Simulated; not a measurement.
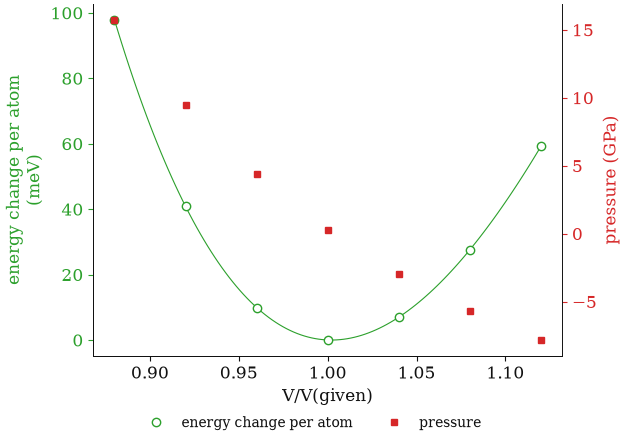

Plotted: energy change per atom and pressure against V/V(given) for As, space group P6/mmm (No. 191).

Cell as given: a = 4.777 Å, b = 4.777 Å, c = 2.782 Å, α = 90.00°, β = 90.00°, γ = 120.00°; 3 atoms.

How it was computed, with an electronic-structure code: plane-wave DFT, scalar-relativistic PAW made under PBE with cores redone for the functional, no dispersion; the given relaxed cell is scaled uniformly, energy at zero smearing counts from the unscaled cell, pressure at the given Fermi-Dirac smearing is positive in compression. Level: PBEsol, no spin polarisation.

```json
{"setting": "wave cutoff", "value": "420 eV"}
{"setting": "smearing width", "value": "0.1 eV"}
{"setting": "k mesh", "value": "9×9×13"}
```

V(given) is 18.33 Å³/atom.

**What equilibrium volume and bulk modulus follow from the curve?**

A third-order Birch–Murnaghan fit gives V0 = 18.37 Å³/atom, B0 = 91.1 GPa and B′ = 4.4.

**What does the pressure do across the range?**

It falls from 15.74 GPa at V/V(given) 0.88 to −7.83 GPa at 1.12, and changes sign near 1.00.

Run times: 7 timed runs behind this (PBEsol equation of state; inputs of 3 atoms) took 5.7 to 9 s of wall time each (median 7.3 s), on 2 threads (processor not recorded). The program was a development build.
